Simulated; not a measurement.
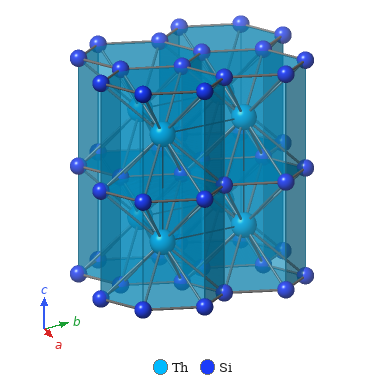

System: ThSi₂, space group P6/mmm (No. 191) (cell built by us, not taken from a database). The picture shows the conventional cell.

Input of the run:
```
crystal:
  lattice:
    - [4.1121813799, 0.0, 0.0]
    - [-2.0560906899, 3.5612535399, 0.0]
    - [0.0, 0.0, 4.1802420267]
  atoms:
    - { symbol: Th, position: [0.0, 0.0, 0.0] }
    - { symbol: Si, position: [0.3333333333, 0.6666666667, 0.5] }
    - { symbol: Si, position: [0.6666666667, 0.3333333333, 0.5] }
basis:
  ecutwfc: 500
  ecutrho_ratio: 4
kpoints:
  mp_grid: { grid: [10, 10, 8] }
hamiltonian:
  xc: r2scan
scf:
  occupations: { method: gaussian, width: 0.05 }
output: {}
phonons:
  method: fd
  supercell: [2, 2, 2]
  qpath:
    path:
      - [[0.0, 0.0, 0.0], [0.5, 0.0, 0.0], [0.33333333, 0.33333333, 0.0], [0.0, 0.0, 0.0], [0.0, 0.0, 0.5], [0.5, 0.0, 0.5], [0.33333333, 0.33333333, 0.5], [0.0, 0.0, 0.5]]
      - [[0.5, 0.0, 0.5], [0.5, 0.0, 0.0]]
      - [[0.33333333, 0.33333333, 0.5], [0.33333333, 0.33333333, 0.0]]
    npoints: 6
  temperatures: { t_min: 0, t_max: 1000, t_step: 100 }
```

Run as:
```bash
dft run input.yaml --threads 4 --pin off --max-ram 8192MiB --backend cpu --events-out ev --progress --plain --runs-dir out
```

Method: plane-wave density functional theory, PAW datasets, Gaussian smearing 0.05 eV: harmonic lattice thermodynamics at fixed volume from displacements in the supercell given; kB is Boltzmann's constant. Level: r2SCAN, no spin polarisation.

- PAW set: soft_2
- wave cutoff: 500 eV
- symmetry use: detected
- k mesh of unit cell: 10×10×8
- supercell: (2, 2, 2)

Predict the phonon free energy and phonon entropy against temperature. The temperature takes the values 100, 200, 300, 400, 500, 600, 700, 800, 900, 1000 K.

The phonon free energy falls from 35 meV/atom at temperature 100 K to −355 meV/atom at 1000 K. The phonon entropy rises from 1.205 kB/atom at temperature 100 K to 7.147 kB/atom at 1000 K. The zero point phonon energy is 38.7 meV/atom.

```csv
temperature (K),phonon free energy (meV/atom),phonon entropy (kB/atom)
100,35,1.205
200,18,2.624
300,-9,3.673
400,-45,4.472
500,-86,5.110
600,-132,5.640
700,-183,6.092
800,-237,6.486
900,-295,6.835
1000,-355,7.147
```

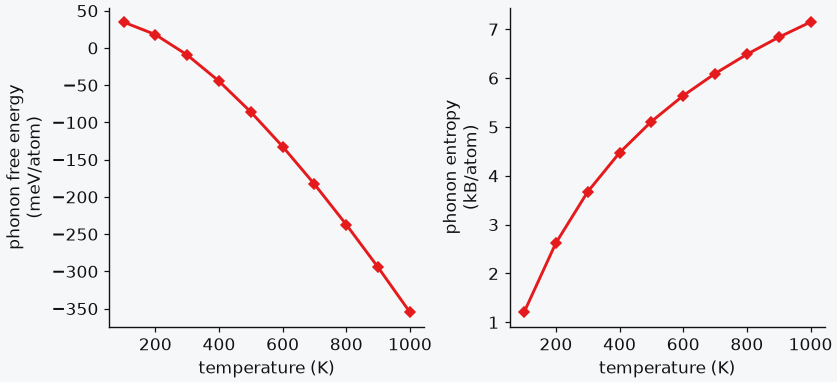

Note: a metal or a gap under 0.1 eV, low and unstable modes depend on mesh and smearing.

Cost: the r2SCAN phonon run behind this took 3.6 min of wall time on 4 threads of Arm Neoverse V2, with a peak memory of 4.7 GiB. The host was shared with other jobs. The program was a development build.
